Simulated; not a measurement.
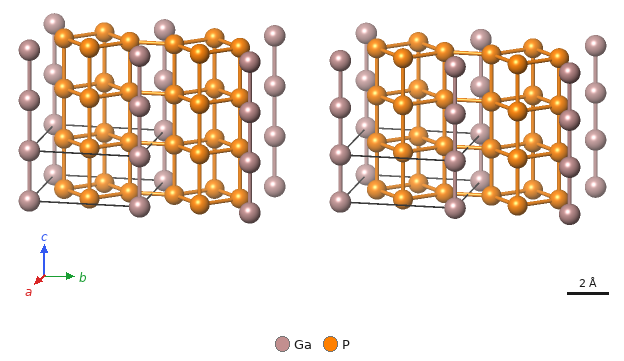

Two geometries of crystalline GaP4 (a generated structure, set up in P4/mmm) (coarse preliminary run), drawn at one scale. One is the start of a relaxation, the other its converged end. Style: ball-and-stick. Shown: the cell of the calculation, repeated 1 × 2 × 3 with one cell outlined, slightly off an axis.

Computed with an electronic-structure code, DFT PBE, scalar-relativistic, plane waves, PAW. (plane-wave cutoff 420 eV; k-point mesh 4 × 4 × 6; occupations gaussian; smearing width 0.1 eV; no spin polarisation; cell and atoms relaxed; force threshold 0.04 eV/Å; at most 70 steps)

Which geometry has the lower energy?

Answer. The right one is the relaxed one. The largest moves relative to the cell, 0.017 Å, are those of P atoms. Ga stays in place. The volume changes by +1.4 %, with a = b 5.643 → 5.870 Å (+4.0 %), c 2.583 → 2.422 Å (−6.3 %). Near-neighbour distances that change, for instance: P–P 2.583 → 2.422 Å, Ga–Ga 2.583 → 2.422 Å, P–P 2.276 → 2.402 Å, P–P 2.381 → 2.453 Å. The space group stays P4/mmm (No. 123). The energy falls by 39.6 meV per atom in 6 accepted moves (7 points after the start). The largest force component goes from 0.25 to 0.0098 eV/Å. Pressure: 0.16 GPa at the start and −0.05 GPa at the end. At 1 point the geometry stayed and the basis and grid were re-selected for the new cell (energy shift of 0.2 meV per atom at most each time). The run took 55 s on 1 thread of Intel(R) Xeon(R) Processor @ 2.50GHz (Skylake/Cascade Lake), with other jobs on the host, peak memory 0.39 GiB.

Limits of the set-up: the k-point mesh may be coarse for a cell with partly filled bands.
